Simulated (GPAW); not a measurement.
**H-SnSn-H chair monolayer: work function by functional and basis**

Aim: the work function of both faces of H-SnSn-H chair monolayer, and its spread over functionals and bases. Where a layer proves gapped, the work function hangs on where the smearing puts the Fermi level, and the band edges take its place.

Program: GPAW 26.7.0. Level of theory: GPAW, PAW setups; layer in a repeated cell with vacuum, relaxation of atoms and in-plane cell, in the first sound run; inputs show where later runs differ. Results are calculated unless marked as measured.

## 1. Starting point

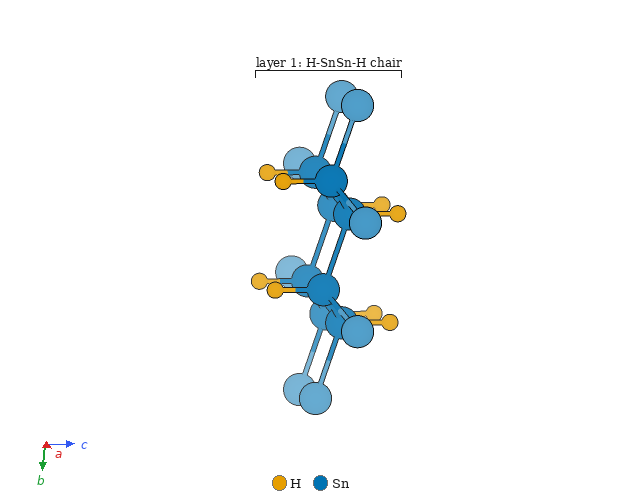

Start, viewed from the side, with the c axis across the page; hydrogen orange, tin blue. 2×2×1 cells are drawn. Some periodic images of atoms are drawn too.

The cell holds 4 atoms: 2 H and 2 Sn. Cell: a = 4.587 Å, b = 4.587 Å, c = 18.327 Å, α = 90.0°, β = 90.0°, γ = 120.0°. Vacuum lies along c.

## 2. Relaxation

The atoms are relaxed first, since the surface dipole, and with it the work function, follows the positions of the outer layers.

run.py reads:

```python
import json
import numpy as np
from ase import Atoms
from ase.filters import FrechetCellFilter
from ase.optimize import BFGS
from gpaw import GPAW, PW

slab = Atoms(
    ['H', 'Sn', 'Sn', 'H'],
    positions=[
        [2.29350, 1.32415, 7.00000],
        [2.29350, 1.32415, 8.70000],
        [-0.00000, 2.64831, 9.62667],
        [-0.00000, 2.64831, 11.32667]],
    cell=[[4.587, 0.0, 0.0], [-2.2935, 3.97246, 0.0], [0.0, 0.0, 18.3267]],
    pbc=[True, True, True])

slab.calc = GPAW(mode=PW(600), xc='PBE', kpts={'size': (9, 9, 1), 'gamma': True},
                 occupations={'name': 'fermi-dirac', 'width': 0.05}, nbands='200%',
                 convergence={'density': 1e-05}, maxiter=200,
                 symmetry={'tolerance': 1e-3}, txt='slab.txt')
result = {}
# The in-plane cell is free; stress needs a cell that repeats along all three vectors
path = []
opt = BFGS(FrechetCellFilter(slab, mask=[1, 1, 0, 0, 0, 1]), maxstep=0.2)
opt.attach(lambda: path.append((slab.get_potential_energy(), slab.positions.tolist(), slab.get_forces().tolist())))
result['relaxed'] = bool(opt.run(fmax=0.02, steps=45))
result['path'] = path
result['cell'] = slab.cell.tolist()
print('in-plane lattice', slab.cell.cellpar().round(4)[[0, 1, 5]])
energy = slab.get_potential_energy()
fermi = slab.calc.get_fermi_level()
v = slab.calc.get_electrostatic_potential().mean((0, 1)) - fermi
n = slab.calc.get_pseudo_density().mean((0, 1))
L = slab.cell[2, 2]
z = np.arange(len(v)) * L / len(v)
low, high = slab.positions[:, 2].min(), slab.positions[:, 2].max()
below, above = np.interp([low - 4.8, high + 4.8], z, v)
slopes = [np.interp(x, z, np.gradient(v, z)) for x in (low - 4.8, high + 4.8)]
eps = np.array([[slab.calc.get_eigenvalues(k, s) for k in range(len(slab.calc.get_ibz_k_points()))]
                for s in range(slab.calc.get_number_of_spins())]) - fermi
top, bottom = eps[eps < 0].max(), eps[eps > 0].min()
dipole = slab.get_dipole_moment()[2]
print(f'energy {energy:.4f} eV, Fermi level {fermi:.4f} eV, dipole {dipole:.5f} e A')
print(f'potential 4.8 A off the faces, from the Fermi level: lower {below:.4f} eV, upper {above:.4f} eV')
print(f'slope of the potential there: lower {slopes[0]:.5f}, upper {slopes[1]:.5f} eV/A')
print(f'nearest levels on the mesh: {top:.4f} and {bottom:.4f} eV')
print('magnetic moment', round(slab.get_magnetic_moment(), 3))
result.update(energy=energy, fermi=fermi, dipole=dipole, below=below, above=above, slopes=slopes, edges=[top, bottom],
              z=z.tolist(), v=v.tolist(), n=n.tolist(), positions=slab.positions.tolist(),
              forces=slab.get_forces(apply_constraint=False).tolist(), moments=slab.get_magnetic_moments().tolist())
json.dump(result, open('result.json', 'w'))
```

Run with:

```bash
$ OMP_NUM_THREADS=1 OPENBLAS_NUM_THREADS=1 python run.py
```

Output:

```text
Step          Energy          fmax
BFGS:    0      -14.038891        0.565568
BFGS:    1      -14.051067        0.332357
BFGS:    2      -14.061481        0.246799
BFGS:    3      -14.064089        0.232431
BFGS:    4      -14.072442        0.212223
BFGS:    5      -14.078616        0.217140
BFGS:    6      -14.082167        0.140739
BFGS:    7      -14.083038        0.074537
BFGS:    8      -14.083396        0.080213
BFGS:    9      -14.084043        0.102118
BFGS:   10      -14.084762        0.086294
BFGS:   11      -14.085237        0.036323
BFGS:   12      -14.085363        0.007481
in-plane lattice [  4.7032   4.7032 120.    ]
energy -14.0853 eV, Fermi level -2.8060 eV, dipole -0.00023 e A
potential 4.8 A off the faces, from the Fermi level: lower 4.7427 eV, upper 4.7433 eV
slope of the potential there: lower -0.00018, upper -0.00006 eV/A
nearest levels on the mesh: -0.2586 and 0.2211 eV
magnetic moment 0.0
```

The job ended after 13 min (1 thread of Arm Neoverse V1, shared host; peak memory 0.5 GiB).

This step gave:

```
dipole along the normal                    : -2.31e-4 e·Å
levels nearest the Fermi level on the mesh : -0.2586, 0.2211 eV from the Fermi level
```

The electrostatic potential energy of an electron (without an applied field's), less the Fermi level, planar mean by z:

| z (Å) | electrostatic potential energy of an electron (without an applied field's), less the Fermi level, planar mean (eV) |
| --- | --- |
| 0 | 4.74 |
| 1 | 4.74 |
| 2 | 4.74 |
| 3 | 4.74 |
| 4 | 4.74 |
| 5 | 4.74 |
| 6 | 4.63 |
| 7 | 3.07 |
| 8 | -0.282 |
| 9 | -11.9 |
| 10 | -4.97 |
| 11 | 3.18 |
| 12 | 4.45 |
| 13 | 4.73 |
| 14 | 4.74 |
| 15 | 4.74 |
| 16 | 4.74 |
| 17 | 4.74 |
| 18 | 4.74 |

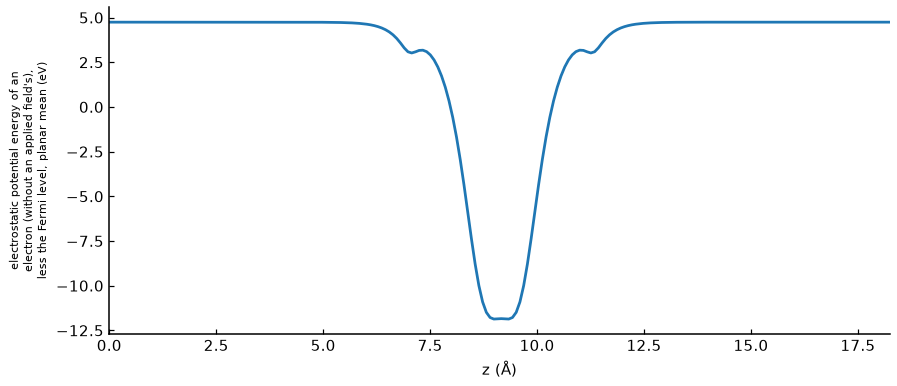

Electrostatic potential energy of an electron (without an applied field's), less the Fermi level, planar mean against z.

Pseudo valence density, planar mean against z:

| z (Å) | pseudo valence density, planar mean (e/Å³) |
| --- | --- |
| 4 | 1.3e-5 |
| 5 | 2.7e-4 |
| 6 | 0.00550 |
| 7 | 0.0685 |
| 8 | 0.143 |
| 9 | 0.763 |
| 10 | 0.368 |
| 11 | 0.0726 |
| 12 | 0.0143 |
| 13 | 7.4e-4 |
| 14 | 3.6e-5 |

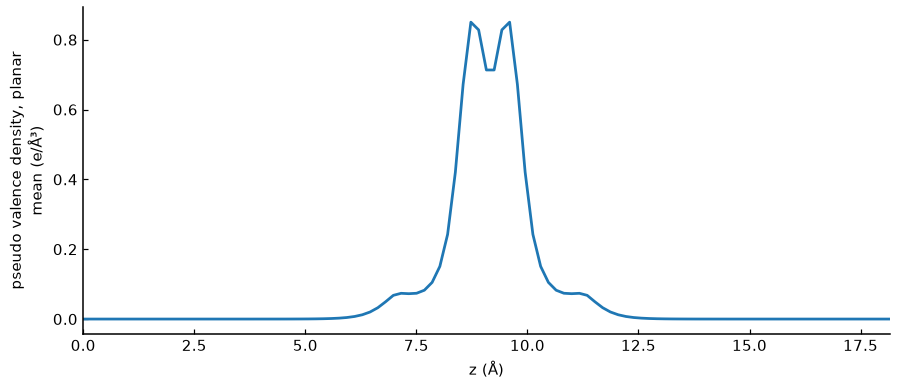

Pseudo valence density, planar mean against z.

The relaxation lowered the energy of the cell by 0.0464 eV (energies extrapolated to zero smearing; the optimiser's log prints free energies). The largest force left on a free atom is 0.0075 eV/Å.

## 3. The slab's potential

The work function is the vacuum plateau of the electrostatic potential less the Fermi level; a dipole layer lets the two faces have plateaus of their own.

This step: GPAW, PAW setups; slab in vacuum (GPAW 26.7.0).

run.py, as its differences from that of step 2:

```diff
@@ -3,4 +3,2 @@
 from ase import Atoms
-from ase.filters import FrechetCellFilter
-from ase.optimize import BFGS
 from gpaw import GPAW, PW
@@ -10,22 +8,15 @@
     positions=[
-        [2.29350, 1.32415, 7.00000],
-        [2.29350, 1.32415, 8.70000],
-        [-0.00000, 2.64831, 9.62667],
-        [-0.00000, 2.64831, 11.32667]],
-    cell=[[4.587, 0.0, 0.0], [-2.2935, 3.97246, 0.0], [0.0, 0.0, 18.3267]],
-    pbc=[True, True, True])
+        [2.35161, 1.35770, 7.00000],
+        [2.35161, 1.35770, 8.73484],
+        [0.00000, 2.71541, 9.55810],
+        [0.00000, 2.71541, 11.29294]],
+    cell=[[4.70321, -0.0, 0.0], [-2.35161, 4.0731, 0.0], [0.0, 0.0, 18.2929]],
+    pbc=[True, True, False])
 
-slab.calc = GPAW(mode=PW(600), xc='PBE', kpts={'size': (9, 9, 1), 'gamma': True},
+slab.calc = GPAW(mode=PW(500), xc='PBE', kpts={'size': (9, 9, 1), 'gamma': True},
                  occupations={'name': 'fermi-dirac', 'width': 0.05}, nbands='200%',
                  convergence={'density': 1e-05}, maxiter=200,
+                 poissonsolver={'dipolelayer': 'xy'},
                  symmetry={'tolerance': 1e-3}, txt='slab.txt')
 result = {}
-# The in-plane cell is free; stress needs a cell that repeats along all three vectors
-path = []
-opt = BFGS(FrechetCellFilter(slab, mask=[1, 1, 0, 0, 0, 1]), maxstep=0.2)
-opt.attach(lambda: path.append((slab.get_potential_energy(), slab.positions.tolist(), slab.get_forces().tolist())))
-result['relaxed'] = bool(opt.run(fmax=0.02, steps=45))
-result['path'] = path
-result['cell'] = slab.cell.tolist()
-print('in-plane lattice', slab.cell.cellpar().round(4)[[0, 1, 5]])
 energy = slab.get_potential_energy()
```

Output:

```text
energy -14.0543 eV, Fermi level -2.8021 eV, dipole 0.00025 e A
potential 4.8 A off the faces, from the Fermi level: lower 4.7441 eV, upper 4.7412 eV
slope of the potential there: lower -0.00003, upper 0.00003 eV/A
nearest levels on the mesh: -0.2581 and 0.2206 eV
magnetic moment 0.0
```

Run time: 51 s. Hardware: 1 thread; peak memory 0.29 GiB.

Numbers from this step:

* dipole along the normal: 2.50e-4 e·Å
* levels nearest the Fermi level on the mesh: -0.2581, 0.2206 eV from the Fermi level
* upper work function: 4.741 eV
* lower work function: 4.744 eV
* upper ionisation energy: 4.999 eV

Electrostatic potential energy of an electron (without an applied field's), less the Fermi level, planar mean against z:

| z (Å) | electrostatic potential energy of an electron (without an applied field's), less the Fermi level, planar mean (eV) |
| --- | --- |
| 0 | 4.74 |
| 1 | 4.74 |
| 2 | 4.74 |
| 3 | 4.74 |
| 4 | 4.74 |
| 5 | 4.74 |
| 6 | 4.63 |
| 7 | 3.06 |
| 8 | -0.452 |
| 9 | -11.9 |
| 10 | -4.67 |
| 11 | 3.17 |
| 12 | 4.47 |
| 13 | 4.73 |
| 14 | 4.74 |
| 15 | 4.74 |
| 16 | 4.74 |
| 17 | 4.74 |
| 18 | 4.74 |

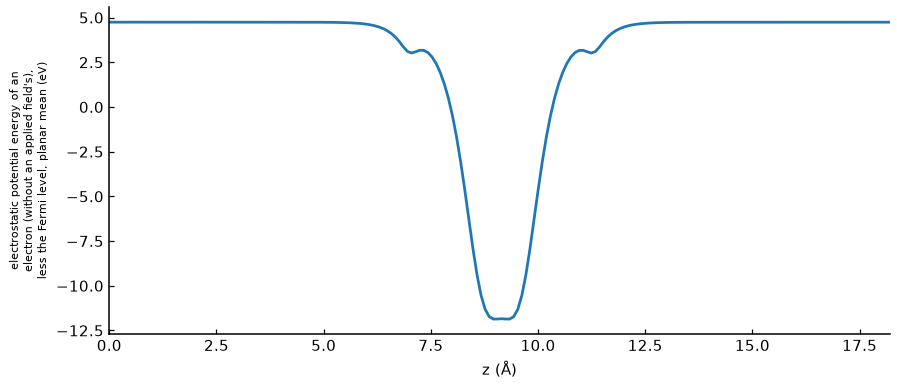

Electrostatic potential energy of an electron (without an applied field's), less the Fermi level, planar mean against z.

The pseudo valence density, planar mean by z:

| z (Å) | pseudo valence density, planar mean (e/Å³) |
| --- | --- |
| 4 | 1.4e-5 |
| 5 | 2.9e-4 |
| 6 | 0.00582 |
| 7 | 0.0686 |
| 8 | 0.147 |
| 9 | 0.759 |
| 10 | 0.354 |
| 11 | 0.0731 |
| 12 | 0.0133 |
| 13 | 6.9e-4 |
| 14 | 3.5e-5 |

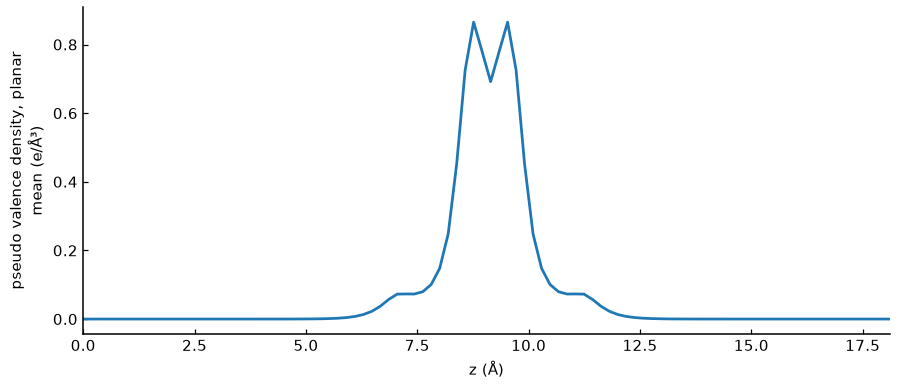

Pseudo valence density, planar mean against z.

The layer is gapped, so the Fermi level lies somewhere inside the gap, set by smearing and numerics, and these work functions are no property of the material; the band edges below the vacuum level are. The potential is flat to 3.2e-5 eV/Å where it is read, so the vacuum is wide enough.

## 4. Self-consistent run: xc = "LDA"

The same geometry under LDA, to see how far the functional moves the levels against the vacuum.

run.py, as its differences from that of step 3:

```diff
@@ -15,3 +15,3 @@
 
-slab.calc = GPAW(mode=PW(500), xc='PBE', kpts={'size': (9, 9, 1), 'gamma': True},
+slab.calc = GPAW(mode=PW(500), xc='LDA', kpts={'size': (9, 9, 1), 'gamma': True},
                  occupations={'name': 'fermi-dirac', 'width': 0.05}, nbands='200%',
```

Output:

```text
energy -15.3010 eV, Fermi level -3.0499 eV, dipole 0.00025 e A
potential 4.8 A off the faces, from the Fermi level: lower 4.9565 eV, upper 4.9536 eV
slope of the potential there: lower -0.00003, upper 0.00003 eV/A
nearest levels on the mesh: -0.1996 and 0.1614 eV
magnetic moment 0.0
```

The job ended after 48 s (1 thread; peak memory 0.28 GiB).

Numbers from this step:

| Quantity | Value |
| --- | --- |
| dipole along the normal | 2.53e-4 e·Å |
| levels nearest the Fermi level on the mesh | -0.1996, 0.1614 eV from the Fermi level |
| upper work function | 4.954 eV |
| lower work function | 4.957 eV |

The electrostatic potential energy of an electron (without an applied field's), less the Fermi level, planar mean by z:

| z (Å) | electrostatic potential energy of an electron (without an applied field's), less the Fermi level, planar mean (eV) |
| --- | --- |
| 0 | 4.96 |
| 1 | 4.96 |
| 2 | 4.96 |
| 3 | 4.96 |
| 4 | 4.96 |
| 5 | 4.95 |
| 6 | 4.84 |
| 7 | 3.30 |
| 8 | -0.0497 |
| 9 | -11.5 |
| 10 | -4.27 |
| 11 | 3.45 |
| 12 | 4.68 |
| 13 | 4.94 |
| 14 | 4.95 |
| 15 | 4.95 |
| 16 | 4.95 |
| 17 | 4.95 |
| 18 | 4.95 |

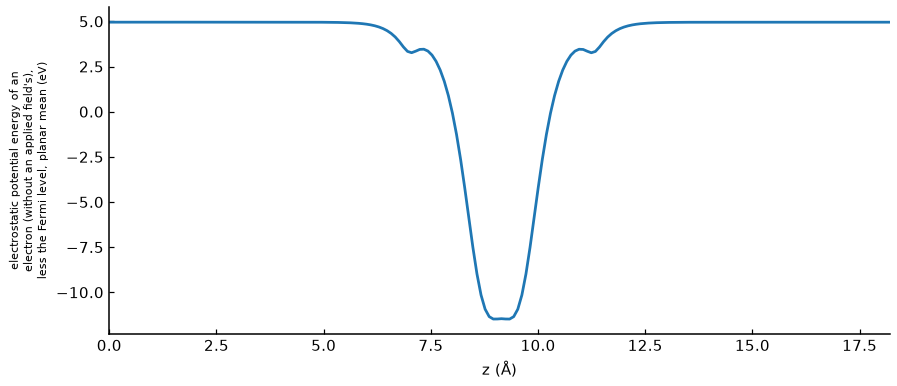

Electrostatic potential energy of an electron (without an applied field's), less the Fermi level, planar mean against z.

Table of pseudo valence density, planar mean by z:

| z (Å) | pseudo valence density, planar mean (e/Å³) |
| --- | --- |
| 4 | 1.3e-5 |
| 6 | 0.00583 |
| 8 | 0.149 |
| 10 | 0.355 |
| 12 | 0.0132 |
| 14 | 3.3e-5 |

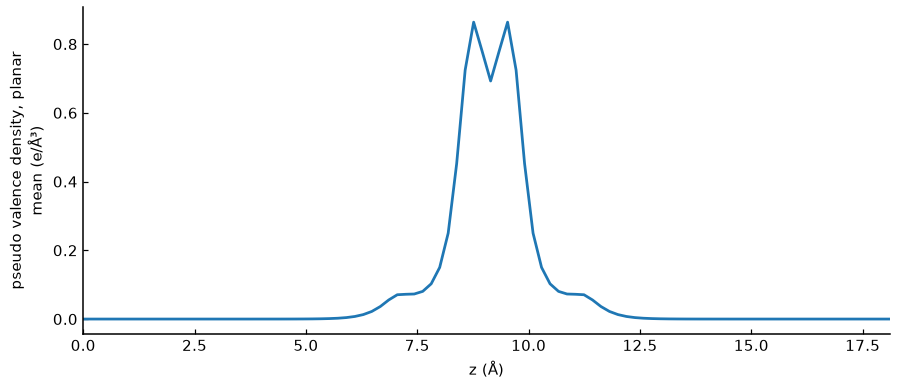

Pseudo valence density, planar mean against z.

Force by atom:

| atom | x (eV/Å) | y (eV/Å) | z (eV/Å) | size |
| --- | --- | --- | --- | --- |
| H1 | 0.000 | 0.000 | 0.186 | 0.186 |
| Sn2 | 0.000 | 0.000 | 0.100 | 0.100 |
| Sn3 | 0.000 | 0.000 | -0.100 | 0.100 |
| H4 | 0.000 | 0.000 | -0.186 | 0.186 |

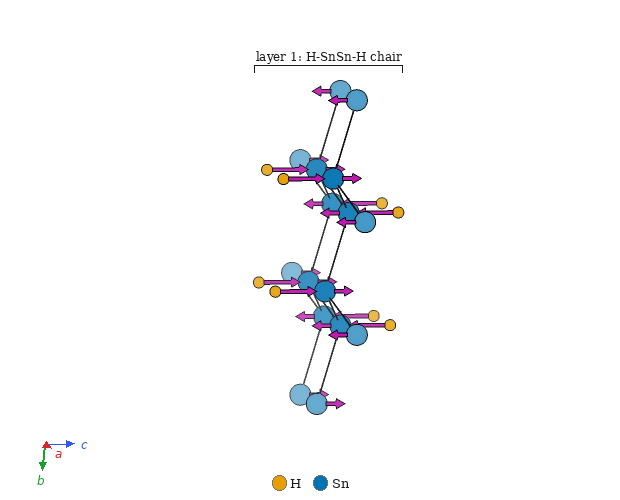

Force as arrows, the longest 0.186 eV/Å. 2×2×1 cells are drawn. Some periodic images of atoms are drawn too.

The highest filled level lies 0.200 eV under the Fermi level, so the ionisation energy from the upper face is 4.954 + 0.200 = 5.153 eV, against 4.999 eV in the base run.

## 5. Self-consistent run: xc = "revPBE"

The same geometry under revPBE, to see how far the functional moves the levels against the vacuum.

run.py, as its differences from that of step 4:

```diff
@@ -15,3 +15,3 @@
 
-slab.calc = GPAW(mode=PW(500), xc='LDA', kpts={'size': (9, 9, 1), 'gamma': True},
+slab.calc = GPAW(mode=PW(500), xc='revPBE', kpts={'size': (9, 9, 1), 'gamma': True},
                  occupations={'name': 'fermi-dirac', 'width': 0.05}, nbands='200%',
```

Output:

```text
energy -13.4551 eV, Fermi level -2.7139 eV, dipole 0.00025 e A
potential 4.8 A off the faces, from the Fermi level: lower 4.6611 eV, upper 4.6582 eV
slope of the potential there: lower -0.00003, upper 0.00003 eV/A
nearest levels on the mesh: -0.2797 and 0.2424 eV
magnetic moment 0.0
```

Run time: 52 s. Hardware: 1 thread; peak memory 0.3 GiB.

Numbers from this step:

| Item | Value |
| --- | --- |
| dipole along the normal | 2.49e-4 e·Å |
| levels nearest the Fermi level on the mesh | -0.2797, 0.2424 eV from the Fermi level |
| upper work function | 4.658 eV |
| lower work function | 4.661 eV |
| upper ionisation energy | 4.938 eV |

The electrostatic potential energy of an electron (without an applied field's), less the Fermi level, planar mean by z:

| z (Å) | electrostatic potential energy of an electron (without an applied field's), less the Fermi level, planar mean (eV) |
| --- | --- |
| 0 | 4.66 |
| 1 | 4.66 |
| 2 | 4.66 |
| 3 | 4.66 |
| 4 | 4.66 |
| 5 | 4.65 |
| 6 | 4.55 |
| 7 | 2.98 |
| 8 | -0.570 |
| 9 | -12.0 |
| 10 | -4.78 |
| 11 | 3.07 |
| 12 | 4.38 |
| 13 | 4.64 |
| 14 | 4.66 |
| 15 | 4.66 |
| 16 | 4.66 |
| 17 | 4.66 |
| 18 | 4.66 |

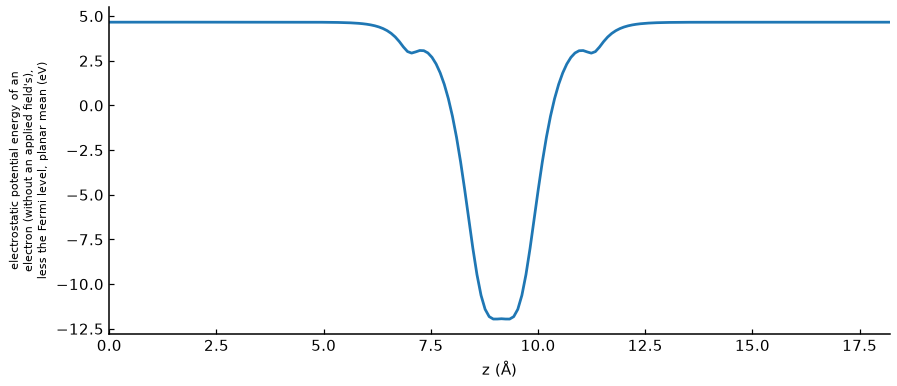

Electrostatic potential energy of an electron (without an applied field's), less the Fermi level, planar mean against z.

The highest filled level lies 0.280 eV under the Fermi level, so the ionisation energy from the upper face is 4.658 + 0.280 = 4.938 eV, against 4.999 eV in the base run.

(Continued in part 2 of 2.)

[Logs are printed without paths, hosts, clocks, repeated set-up lines and the standing remarks that a program may print on its own settings, such as how far it seeks lower states.]

[Hosts, paths, dates, database ids (printed as entryN), source tags and the programs' standing remarks are cut or masked in the printed files.]
